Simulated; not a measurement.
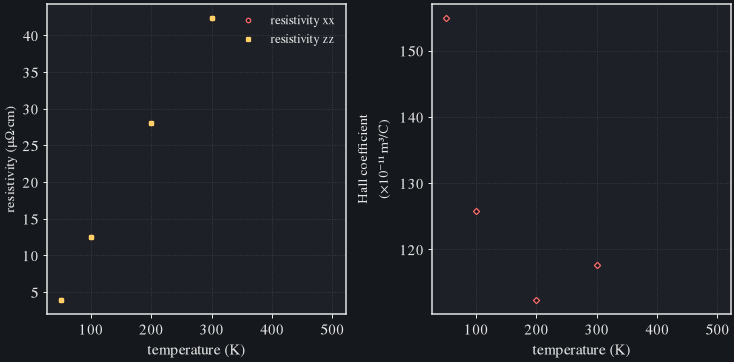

The picture above shows the resistivity xx, resistivity zz and Hall coefficient against temperature for LaBi, space group Fm-3m (No. 225) (cell built by us, not taken from a database).

Starting cell:
```
La Bi
1.0
     0.00000    3.27871    3.27871
     3.27871    0.00000    3.27871
     3.27871    3.27871    0.00000
La Bi
1 1
Direct
  0.50000 0.50000 0.50000
  0.00000 0.00000 0.00000
```

Method: plane-wave density functional theory, PAW datasets, Methfessel-Paxton smearing 0.2 eV: resistivity and Hall coefficient from the Boltzmann equation with scattering by harmonic phonons alone, displaced supercell. Level: PBEsol, no spin polarisation.

PAW set soft_2; wave cutoff 420 eV; k mesh 10×10×10; supercell (2, 2, 2); fine mesh 20×20×20.

The point at temperature 500 K is left out of the plot. What does the calculation give there?

```tsv
temperature (K)	resistivity xx (μΩ·cm)	resistivity zz (μΩ·cm)	Hall coefficient (×10⁻¹¹ m³/C)
500	69.4	69.4	138.82
```

Note: no spin-orbit coupling, which matters for these elements; not converged in the fine mesh; small supercell, couplings not converged in it.

Timing: the PBEsol phonon run behind this took 48 s of wall time on 8 threads of Intel Xeon Platinum 8488C (Sapphire Rapids), with a peak memory of 3.6 GiB. Launch command: `dft run input.yaml --threads 8 --pin off --max-ram 15360MiB --backend cpu --events-out ev --progress --plain --runs-dir out`. The host was shared with other jobs. The program was a development build.
